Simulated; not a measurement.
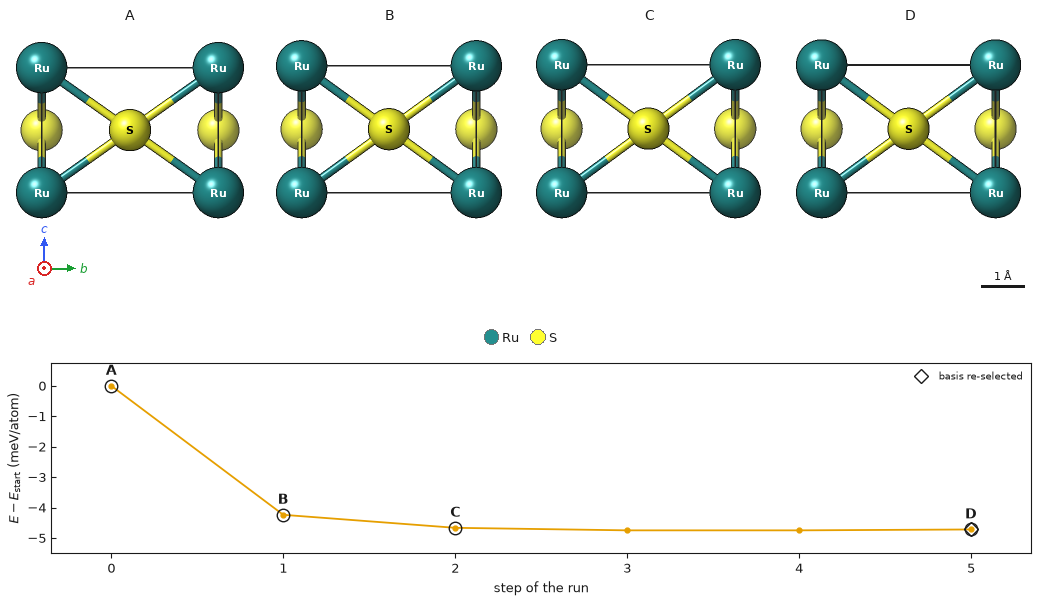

Frames of a relaxation of solid RuS₂ (a generated structure, set up in P4/mmm), marked on the history of the run. A ball-and-stick model of the cell of the calculation, seen along the a axis.

Theory: DFT PBE, scalar-relativistic, plane waves, PAW.

The input:
```yaml
crystal:
  lattice:
    - [4.12478767, 0.0, 0.0]
    - [0.0, 4.12478767, 0.0]
    - [0.0, 0.0, 2.91666533]
  atoms:
    - { symbol: Ru, position: [0.0, 0.0, 0.0] }
    - { symbol: S, position: [0.5, 0.0, 0.5] }
    - { symbol: S, position: [0.0, 0.5, 0.5] }
basis:
  ecutwfc: 420
kpoints:
  mp_grid: { grid: [12, 12, 16] }
hamiltonian:
  xc: pbe
scf:
  occupations: { method: gaussian, width: 0.1 }
output:
  forces: true
  stress: true
  eigenvalues: true
  write_density: true
  write_potential: true
  elf: true
  volumetric_format: npy
relax:
  adjacent_minimum: "off"
  f_tol: 0.01
  max_steps: 80
  cell: { stress_tol: 0.05 }
```

Launched with:
```bash
dft run input.yaml --threads 1 --pin off --max-ram 2048MiB --backend cpu --events-out ev --progress --plain --runs-dir out
```

What happens along the run?

Over 4 accepted moves (5 points after the start) the energy falls by 4.7 meV per atom. All forces vanish by symmetry, so only the cell relaxes. The pressure goes from −0.91 to −0.01 GPa. The SCF was repeated once at an unchanged geometry on a basis and grid sized afresh for the cell, which shifted the energy by less than 0.05 meV per atom at most. The atoms keep their places relative to the cell (all moves are under 0.005 Å). Cell: a = b 4.125 → 4.059 Å (−1.6 %), c 2.917 → 2.978 Å (+2.1 %). Volume −1.2 %. Among the contacts that change: Ru1–Ru1 2.917 → 2.978 Å, Ru1–S2 2.526 → 2.517 Å. The space group stays P4/mmm (No. 123). Energy changes below include the shifts from bases selected anew. From step 0 to 1: volume −0.8 %, energy −4.2 meV per atom. From step 1 to 2: volume −0.4 %, energy −0.4 meV per atom. From step 2 to 5: energy −0.1 meV per atom.

Timing: the PBE cell relaxation behind this (3 atoms in its input) needed 77 s (wall time) on one thread of Intel Xeon Platinum 8488C (Sapphire Rapids), with a peak memory of 0.54 GiB. The host was shared, so the time is rough. The program was a development build.
